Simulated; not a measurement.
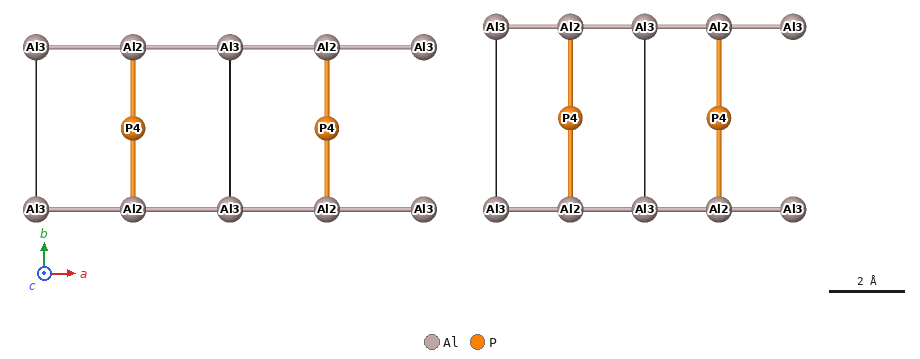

Two geometries of a crystal of Al$_{3}$P$_{2}$ (a generated structure, set up in Pmmm) (coarse preliminary run), drawn at one scale. One is the start of a relaxation, the other its converged end. Style: ball-and-stick. Shown: the cell of the calculation, repeated 2 × 1 × 1 with one cell outlined, along the c axis.

The calculation used DFT PBE, scalar-relativistic, plane waves, PAW. Set-up: plane-wave cutoff 420 eV; k-point mesh 4 × 4 × 4; occupations gaussian; smearing width 0.1 eV; no spin polarisation; cell and atoms relaxed; force threshold 0.04 eV/Å; at most 70 steps.

**Which one is relaxed?**

The left one is the relaxed one. The atoms keep their places relative to the cell (all moves are under 0.005 Å). The drawn cell changes as follows: a 3.990 → 5.208 Å (+30.5 %), b 4.909 → 4.359 Å (−11.2 %), c 5.917 → 5.230 Å (−11.6 %); the volume changes by +2.4 %. Near-neighbour distances that change, for instance: Al–P 1.995 → 2.604 Å, Al–Al 1.995 → 2.604 Å, Al–Al 2.959 → 2.615 Å, Al–P 2.959 → 2.615 Å. The space group, which depends on the tolerance, stays Pmmm (No. 47). Over 9 accepted moves (11 points after the start) the energy falls by 1284 meV per atom. All forces vanish by symmetry, so only the cell relaxes. The pressure goes from 22.72 to 0.03 GPa. The SCF was repeated twice at an unchanged geometry on a basis and grid sized afresh for the cell, which shifted the energy by 17.4 meV per atom at most.

Limits of the set-up: the k-point mesh may be coarse for a cell with partly filled bands.

Timing: the PBE cell relaxation behind this (5 atoms in its input) took 33 s of wall time on one thread of Intel Xeon Platinum 8488C (Sapphire Rapids), with a peak memory of 0.42 GiB. Command: `dft run input.yaml --threads 1 --pin off --max-ram 2560MiB --backend cpu --events-out ev --progress --plain --runs-dir out`. The host was shared with other jobs. The program was a development build.
